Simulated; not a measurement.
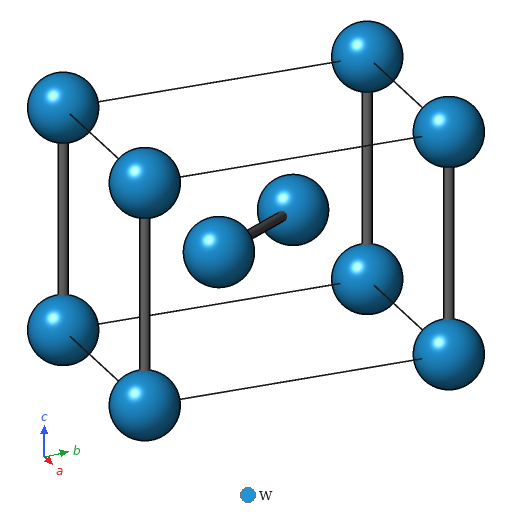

System: W, space group P6/mmm (No. 191). The picture shows the conventional cell.

The given structure:
```
CELL_PARAMETERS angstrom
4.70146 0.00000 0.00000
-2.35073 4.07159 0.00000
0.00000 0.00000 2.61792
ATOMIC_POSITIONS crystal
W 0.00000 0.00000 0.00000
W 0.33333 0.66667 0.50000
W 0.66667 0.33333 0.50000
```

Calculation: plane-wave DFT, scalar-relativistic PAW made under PBE with cores redone for the functional, no dispersion; the given relaxed cell is scaled uniformly, energy at zero smearing counts from the unscaled cell, pressure at the given Fermi-Dirac smearing is positive in compression. Level: revPBE, no spin polarisation.

- wave cutoff: 420 eV
- smearing width: 0.1 eV
- k mesh: 9×9×13

V(given) is 16.70 Å³/atom.

Predict the energy change per atom against V/V(given). The V/V(given) takes the values 0.88, 0.92, 0.96, 1.00, 1.04, 1.08, 1.12.

A third-order Birch–Murnaghan fit gives V0 = 16.70 Å³/atom, B0 = 269 GPa and B′ = 4.1. The energy change per atom is 250 meV at V/V(given) 0.88 and 167 meV at 1.12; the lowest computed point is at V/V(given) 1.00 (0 meV), in a single well.

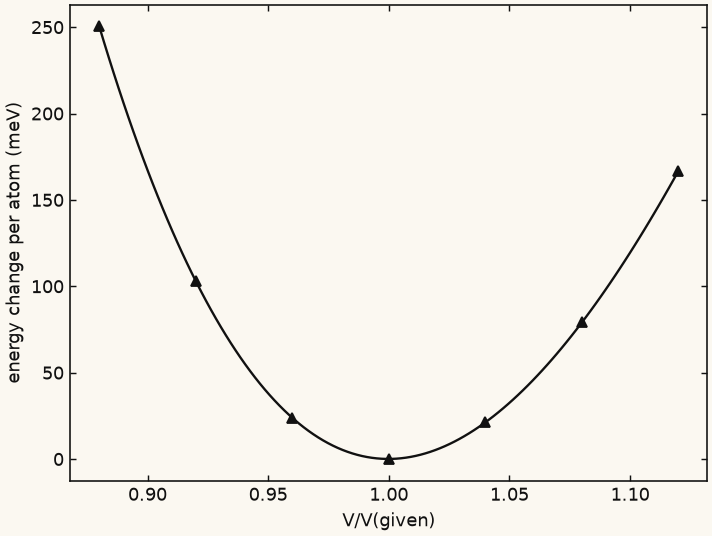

Cost: 7 timed runs behind this (revPBE equation of state; inputs of 3 atoms) took 2.6 to 4.2 s of wall time each (median 4 s), on 2 threads of Arm Neoverse V1. The hosts were shared with other jobs. The program was a development build.
